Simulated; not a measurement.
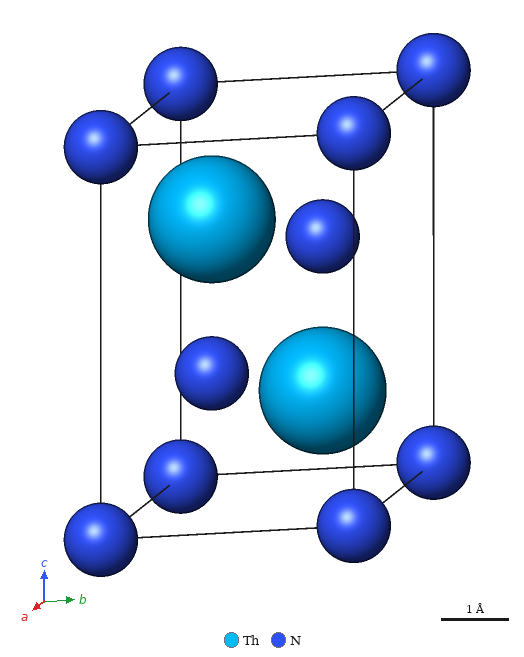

The figure gives a spheres-only picture of the atoms, viewed slightly off an axis. The lines enclose the simulation cell; boundary atoms appear with their images.

Full input:
```yaml
crystal:
  lattice:
    - [3.909918734, -1.0e-10, 0.0]
    - [-1.9549593669, 3.3860889504, 0.0]
    - [0.0, 0.0, 6.1429800649]
  atoms:
    - { symbol: Th, position: [0.3333333333, 0.6666666667, 0.2491855798] }
    - { symbol: Th, position: [0.6666666667, 0.3333333333, 0.7508144202] }
    - { symbol: "N", position: [0.0, 0.0, 0.0] }
    - { symbol: "N", position: [0.3333333333, 0.6666666667, 0.6417149463] }
    - { symbol: "N", position: [0.6666666667, 0.3333333333, 0.3582850537] }
basis:
  ecutwfc: 500
  ecutrho_ratio: 4
kpoints:
  mp_grid: { grid: [8, 8, 6] }
  band_path:
    path:
      - [[0.0, 0.0, 0.0], [0.5, 0.0, 0.0], [0.33333333, 0.33333333, 0.0], [0.0, 0.0, 0.0], [0.0, 0.0, 0.5], [0.5, 0.0, 0.5], [0.33333333, 0.33333333, 0.5], [0.0, 0.0, 0.5]]
      - [[0.5, 0.0, 0.5], [0.5, 0.0, 0.0]]
      - [[0.33333333, 0.33333333, 0.5], [0.33333333, 0.33333333, 0.0]]
    npoints: 14
hamiltonian:
  xc: r2scan
scf:
  occupations: { method: gaussian, width: 0.05 }
output:
  forces: true
  stress: true
  eigenvalues: true
  populations: true
  hubbard: { sites: [{ species: Th, l: f }] }
  dos: { projected: true, de: 0.02, nscf_kmesh: { grid: [12, 12, 9] } }
  bader: true
```

Calculation details: DFT r2SCAN, scalar-relativistic, plane waves, PAW; plane-wave cutoff 500 eV, 8×8×6 k-points, Gaussian smearing of 0.05 eV, no spin polarisation.

Q: What net charge does each kind of atom have (Bader)?

A: Th +2.42 e; N -1.66 to -1.59 e.

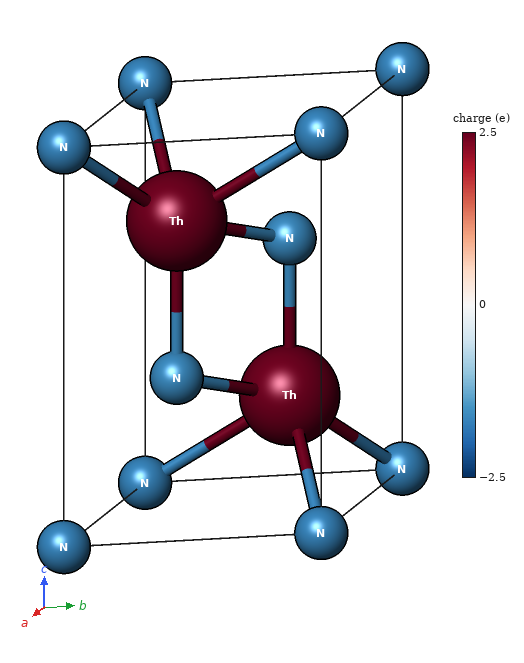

The atoms coloured by those charges.

The initial geometry was a structure type known for this compound. Earlier steps of the study may have refined or changed the cell and positions. An electronic-structure calculation with the program was run on it.

Time and hardware: the r2SCAN single point behind this (5 atoms in its input) took 19 s (wall time) on 8 threads (processor not recorded). The program was a development build.
